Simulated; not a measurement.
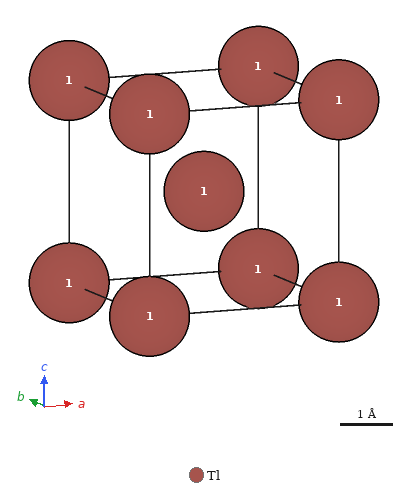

Figure 1. The input geometry (spheres-only view of the cell 2 times as large as that of the calculation, set on its symmetry axes, seen slightly off an axis; atoms are numbered from 1 in the order of the input).

## Band-structure calculation, with input and output: Tl

- system: Tl (Im-3m, 1 atom in the cell)
- method: DFT PBE, scalar-relativistic, plane waves, PAW, no spin polarisation

The structure was built on a prototype by a generator; it need not be a known phase. Figures and captions count atoms from 1; the log counts them from 0 in places.

Input:
```yaml
crystal:
  lattice:
    - [-1.9862843072, 1.9862843072, 1.9862843072]
    - [1.9862843072, -1.9862843072, 1.9862843072]
    - [1.9862843072, 1.9862843072, -1.9862843072]
  atoms:
    - { symbol: Tl, position: [0.0, 0.0, 0.0] }
basis:
  ecutwfc: 600
  ecutrho_ratio: 5
kpoints:
  mp_grid: { grid: [16, 16, 16] }
  band_path:
    path:
      - [[0.0, 0.0, 0.0], [0.5, -0.5, 0.5], [0.0, 0.0, 0.5], [0.0, 0.0, 0.0], [0.25, 0.25, 0.25], [0.5, -0.5, 0.5]]
      - [[0.25, 0.25, 0.25], [0.0, 0.0, 0.5]]
    npoints: 14
hamiltonian:
  xc: pbe
scf:
  occupations: { method: gaussian, width: 0.05 }
  n_extra_bands: 10
output:
  forces: true
  stress: true
  eigenvalues: true
  populations: true
  dos: { projected: true, de: 0.02, nscf_kmesh: { grid: [24, 24, 24] } }
  bader: true
```

Output:
```
scf.n_extra_bands = 10 over 7 filled bands (N_el = 13.0): the run solves 17 bands
Engine: dft, aarch64-unknown-linux-gnu
Pseudopotentials: kind: paw
Pseudopotential: Tl, paw, valence charge 13, recommended cutoff 420 eV (normal), Tl.paw
Functional definition: PBE
  parameter kappa = 0.804
  parameter beta = 0.06672455060314922
  exchange = pbe_x(kappa = kappa, mu = beta*pi^2/3)
  correlation = pbe_c(beta = beta)
Crystal: 1 atoms, lattice volume = 31.346 Å³
Basis set: ecut = 600 eV, 1055 PW (Γ), exchange–correlation on 64×64×64 points (8 copies of the dense FFT grid, shifted against one another)
Bands: 17, of which v1, the nominal top of the filled ones, is band 7 counted from 1 (6 counted from 0)
Symmetry: 48 space group operations
Space group: Im-3m (ITA 229), of the structure as read, at distance tolerance 3.2e-5 Å
k-points: 145 of 4096
Non-local potential: Tl, projectors of the file, l = 0: 2, l = 1: 2, l = 2: 2, l = 3: 1
PAW form: soft (Blöchl's): semilocal exchange-correlation on the pseudo side does not see the compensation charge
PAW one-centre angular grid: Tl, 590 points (default); XC on 64 Gauss nodes
Initial density: superposition of atomic densities (neutral atoms: chi_scale 0, normalization atom), corrected by the library's trained network
Initial wavefunctions: pseudopotential atomic-orbital guess
Functional: x = pbe(κ = 0.804, μ = 0.2195149727645171), c = pbe(β = 0.06672455060314922)
SCF iter   1: F=—  HF=-11444.147883 eV  |F-HF|=—  |Δ(HF+E_count)|=         —  Δρ=6.15e-4  dr2=7.31e-5  ethr=1.77e-3  ⟨swp⟩=5.9  Hψ=14232  notcnv=0  defer=159
preconditioner: auto → none  [insulator: Δε(μ)=0.060 eV  Ē_g=23.611 eV  σ=0.050 eV  W_gap=0.55  n_scr=12 (ndim 8)  ℏωp=23.9 eV  f_vac=0.000  D(μ)=0.79/eV (n_scr^D=0)  ε∞_Penn≈2.0]
SCF iter   2: F=—  HF=-11444.147578 eV  |F-HF|=—  |Δ(HF+E_count)|=   3.06e-4  Δρ=2.84e-4  dr2=6.76e-6  ethr=5.62e-7  ⟨swp⟩=2.2  Hψ=4570  notcnv=0  defer=221
SCF iter   3: F=—  HF=-11444.147588 eV  |F-HF|=—  |Δ(HF+E_count)|=   1.04e-5  Δρ=1.40e-4  dr2=1.56e-6  ethr=5.20e-8  ⟨swp⟩=1.9  Hψ=2010  notcnv=0  defer=221
iter 4 did not close the SCF: its close was put off for the readings that it lacked (scf_convergence_deferred on its scf_iter line)
SCF iter   4: F=-11444.147592 eV  HF=-11444.147592 eV  |F-HF|=5.48e-9  |Δ(HF+E_count)|=   3.97e-6  Δρ=9.55e-6  dr2=1.70e-8  ethr=1.20e-8  ⟨swp⟩=3.0  Hψ=2779  notcnv=0  defer=221
iter 5 did not close the SCF: its close was put off for the readings that it lacked (scf_convergence_deferred on its scf_iter line)
SCF iter   5: F=-11444.147592 eV  HF=-11444.147592 eV  |F-HF|=3.00e-10  |Δ(HF+E_count)|=   1.03e-8  Δρ=2.45e-6  dr2=1.35e-9  ethr=1.31e-10  ⟨swp⟩=2.0  Hψ=2743  notcnv=0  defer=221
SCF iter   6: F=-11444.147592 eV  HF=-11444.147592 eV  |F-HF|=1.09e-11  |Δ(HF+E_count)|=  1.95e-10  Δρ=5.20e-7  dr2=5.88e-11  ethr=1.04e-11  ⟨swp⟩=6.6  Hψ=9514  notcnv=0
SCF 1 converged in 6 iterations: F = -11444.147592 eV  dr2 = 5.88e-11
  greatest PAW one-centre occupation: 0.963 electrons in one spin orbital (limit 2), on the Tl atom at site 0 (counted from 0), in its partial waves of l = 2
NSCF: frozen V_eff on 86 k-points
NSCF: frozen V_eff on 413 k-points
SCF converged after 6 iterations
Free energy (F): -11444.147592 eV
Harris-Foulkes:  -11444.147592 eV  (|F-HF|=1.09e-11)
Internal energy: -11444.146597 eV  (E = F + TS)
E sigma→0 (E₀):  -11444.147094 eV
Entropy (-TS):   -0.000995 eV (-0.995 meV/atom)
Fermi energy:    9.138641 eV
--- Per-component energies (eV) ---
  E_band       = -7.223640
  E_kinetic    = 333.066580
  E_local      = -927.223295  (includes V_loc(G=0)·N_el)
  E_nonlocal   = 317.110712
  E_hartree    = 342.056405
  E_xc         = -230.504096
  E_vxc        = -141.806616  (∫ρ·V_xc dr)
  E_paw        = -10163.981098  (= ΣΔE_a)
  E_vpaw       = -272.483762  (= ΣTr[D̂ρ^β])
  E_aug_tail   = 0.000003  (compensation charges beyond the density's cutoff)
  E_ewald      = -1114.671808
  E_smearing   = -0.000995  (= −TS)
  E_closure    = 0.000000  (closes the sum)
  Σ components = -11444.147592   (vs F -11444.147592, Δ=0.00e0)
--- Forces (eV/Å), atoms counted from 1 ---
  atom   1  Tl     0.00000000     0.00000000     0.00000000
  max |Σ_I F_I| component: 9.35e-32 eV/Å
--- Stress (GPa, compression-positive) ---
        0.003755       0.000000       0.000000
        0.000000       0.003755       0.000000
       -0.000000       0.000000       0.003755
  P = ⅓ Tr σ = 0.0038 GPa (0.038 kbar)
--- Band table (eV; the first three rows and the last of 145) ---
  k-point 0: bands = ["-2.4079", "-2.4079", "-2.4079", "-2.0626", "-2.0626", "-0.2820", "19.0542", "19.0542", "19.0542", "21.2616", "21.2616", "21.2616", "23.3328", "24.2025", "24.2025", "24.4805", "24.4805"]
  k-point 1: bands = ["-2.4134", "-2.4033", "-2.3877", "-2.0686", "-2.0627", "-0.2008", "18.1473", "18.7532", "18.9015", "20.8341", "21.1482", "21.2014", "23.8120", "24.4547", "24.6225", "24.7220", "24.8323"]
  k-point 2: bands = ["-2.4291", "-2.3937", "-2.3295", "-2.0844", "-2.0631", "0.0457", "16.3104", "18.0353", "18.4604", "20.2136", "20.8847", "21.2529", "24.1881", "25.2972", "25.3676", "25.6251", "25.7031"]
  k-point 144: bands = ["-2.5584", "-2.5584", "-1.8916", "-1.8916", "-1.8916", "7.0919", "10.6063", "10.6063", "10.6063", "15.3691", "15.3691", "26.8423", "29.8536", "29.8536", "29.8536", "33.5623", "33.5623"]
--- Löwdin populations: 1 site ---
  site symbol       q [e]
     0     Tl     12.9837
  spilling = 0.001254 (of n_electrons = 13.000000)
--- Bader charges: 1 site ---
  site symbol  charge [e]  shift [e]
     0     Tl      0.0000     0.0000
  estimated error of the sums over rays = 1.4e-7 e
```

File bader_charges.tsv:
```
# site	symbol	x_ang	y_ang	z_ang	partial_charge_e	electrons	volume_ang3	relative_density_drop	shared_charge_e	partial_wave_shift_e
# quadrature_error_electrons = 1.4e-7
0	Tl	0.0000	0.0000	0.0000	0.00000	81.00000	31.35	-	0.00000	0.00000
```

File populations.tsv:
```
# site	symbol	l	j	q
# orbitals = lowdin
# n_electrons = 13.000000
# spilling = 0.001254
0	Tl	0_6S	-	1.578277
0	Tl	1_6P	-	1.432090
0	Tl	2_5D	-	9.973328
```

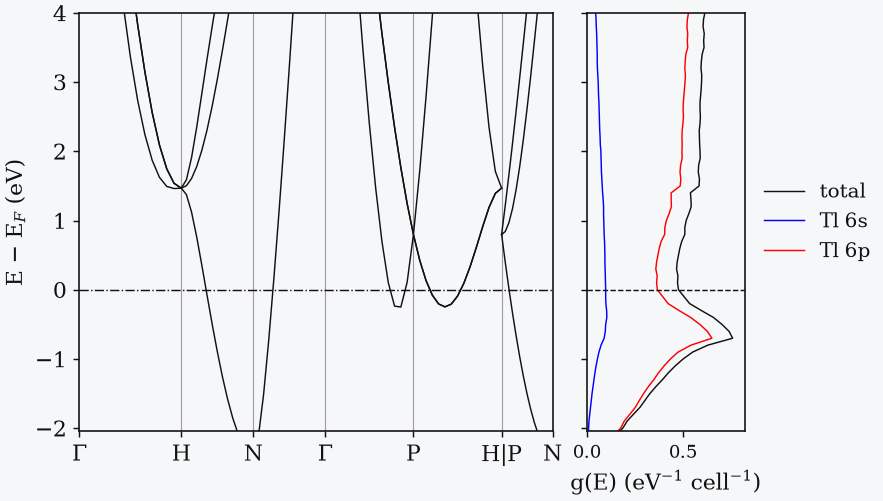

Figure 2. Band structure along Γ–H–N–Γ–P–H|P–N and density of states (projected on Löwdin-orthogonalised atomic shells), with energies from the Fermi level. Bands cross the Fermi level: a metal at this level of theory.

Results in brief:

| quantity | value |
| --- | --- |
| outcome | converged |
| space group (tolerance 0.01 Å) | Im-3m (229) |
| electrons treated | 13 |
| free energy | −11444.1476 eV |
| Fermi energy | 9.139 eV |
| gap on the k-point mesh | none (metallic) |
| pressure | 0.00 GPa |
| largest force (length of the vector) | under 0.001 eV/Å |
| hardware | 2 threads of an Arm (aarch64) CPU, shared host |
| wall time | 12 s (CPU time 23 s) |
| peak memory | 0.46 GiB |

Remarks:

Spin–orbit coupling is left out, which matters for Tl.
